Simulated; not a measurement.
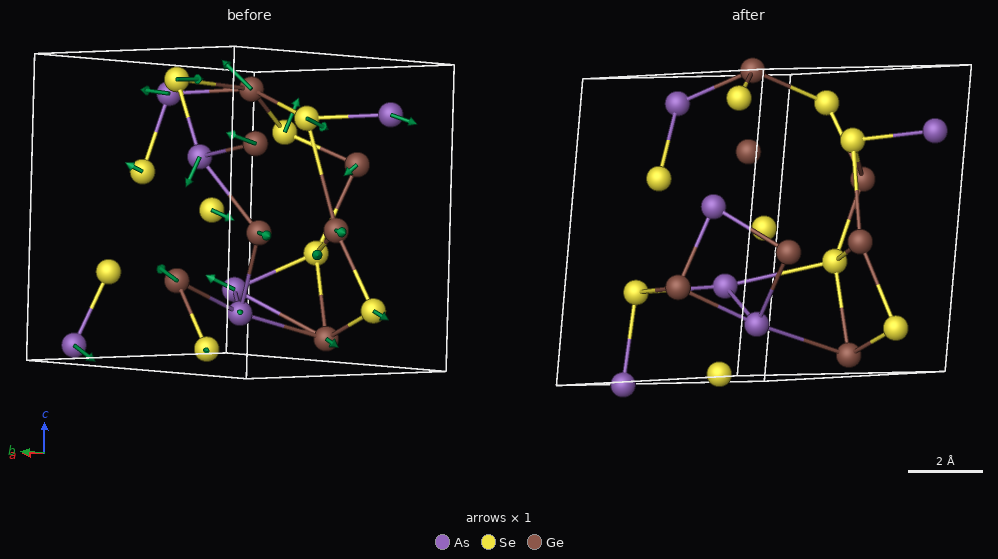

The structure of an amorphous cell of composition Ge7As6Se9 (coarse preliminary run) before (left) and after (right) a relaxation, at one scale. The green arrows give the displacements (the part carried along by the change of the cell is left out), at their true length.

A ball-and-stick model of the cell of the calculation, seen from a free direction.

Case: the quenched liquid.

The calculation used an electronic-structure code, DFT PBE+D3(BJ), scalar-relativistic, plane waves, PAW.

Input
```yaml
crystal:
  lattice:
    - [8.34484, -0.344113, -0.165992]
    - [-0.344113, 8.534715, 0.165706]
    - [-0.165992, 0.165706, 8.36041]
  atoms:
    - { symbol: As, position: [0.0053992208, 0.2772575716, 0.8206401429] }
    - { symbol: As, position: [0.5971952767, 0.4296172068, 0.2554778359] }
    - { symbol: As, position: [0.8678852097, 0.9059256134, 0.0514617905] }
    - { symbol: As, position: [0.839439031, 0.530543445, 0.8944770554] }
    - { symbol: As, position: [0.3869131657, 0.7933172657, 0.6615912174] }
    - { symbol: As, position: [0.3857120901, 0.5933475465, 0.1629233047] }
    - { symbol: Se, position: [0.9375739649, 0.2335290441, 0.5344784033] }
    - { symbol: Se, position: [0.5230807578, 0.783615972, 0.9178457509] }
    - { symbol: Se, position: [0.802240346, 0.8173990613, 0.2948816246] }
    - { symbol: Se, position: [0.8528916712, 0.6291878746, 0.6339268118] }
    - { symbol: Se, position: [0.0130986072, 0.3255419732, 0.1779644964] }
    - { symbol: Se, position: [0.6376826356, 0.1836558952, 0.7841550093] }
    - { symbol: Se, position: [0.250702641, 0.4353595609, 0.805130861] }
    - { symbol: Se, position: [0.1728730228, 0.9328004884, 0.020585408] }
    - { symbol: Se, position: [0.4563743297, 0.1909776708, 0.3847557791] }
    - { symbol: Ge, position: [0.1832545378, 0.3497766885, 0.4426168018] }
    - { symbol: Ge, position: [0.358464454, 0.9081994862, 0.2496584011] }
    - { symbol: Ge, position: [0.3773285877, 0.0866121951, 0.677919032] }
    - { symbol: Ge, position: [0.0559122772, 0.8420382739, 0.6936160842] }
    - { symbol: Ge, position: [0.2286222014, 0.6592404725, 0.4177123934] }
    - { symbol: Ge, position: [0.2967982213, 0.2795542703, 0.0966160072] }
    - { symbol: Ge, position: [0.5587720009, 0.4114837645, 0.9093534969] }
  symmetry: { detect: false }
basis:
  ecutwfc: 420
kpoints:
  mp_grid: { grid: [2, 2, 2], shift: [0.5, 0.5, 0.5] }
hamiltonian:
  xc: pbe
  dispersion: d3bj
scf:
  occupations: { method: gaussian, width: 0.1 }
  lower_state_search: "off"
output:
  forces: true
  stress: true
  eigenvalues: true
relax:
  adjacent_minimum: "off"
  f_tol: 0.04
  max_steps: 70
  cell: { stress_tol: 0.3 }
```

Command:
```bash
dft run input.yaml --threads 2 --pin off --max-ram 5120MiB --backend cpu --events-out ev --progress --plain --runs-dir out
```

Question: Describe what moved and what it gained.

Answer: The run was cut off at its time limit before the relaxation converged, so the last structure is only a point on the way. The atom that moves furthest relative to the cell is Ge22 (1.27 Å along [3 1 2]). Largest moves by element: Ge 1.27 Å, Se 1.04 Å, As 1.02 Å. The volume changes by −9.1 %, with a 8.354 → 7.859 Å (−5.9 %), b 8.543 → 8.323 Å (−2.6 %), c 8.364 → 8.401 Å (+0.5 %), α 87.7° → 96.0°, β 92.3° → 93.1°, γ 94.7° → 98.1°. Some distances before and after: Se13–Ge19 5.303 → 3.089 Å, As1–Ge19 3.967 → 2.551 Å, Se11–Ge22 4.430 → 3.103 Å, As3–Se10 4.287 → 2.977 Å. New near contacts form: As1–Ge19 (3.97 → 2.55 Å), As2–Se9 (3.62 → 2.57 Å), As3–As4 (3.50 → 2.69 Å), As5–Ge17 (3.55 → 2.41 Å). Near contacts open: As5–Se8 (2.39 → 3.48 Å), Se13–Ge22 (2.70 → 3.92 Å), Se14–Ge17 (2.43 → 3.39 Å). Among the angles between lasting bonds that change: Se12–Ge18–Se15 90.6° → 139.3°, As2–As6–Ge17 125.7° → 83.6°, As5–Ge20–As6 119.7° → 80.0°. The energy falls by 201 meV per atom in 10 geometry steps. Largest force component: 1.2 eV/Å at the start, 0.82 eV/Å at the end. Pressure: 0.47 GPa at the start and 0.25 GPa at the end. The run took 11 min on 2 threads of Arm Neoverse V1 (shared host), peak memory 1.6 GiB.

Limits of the set-up: the periodic images lie only 8.4 Å apart, so the values are limited by the cell's size.
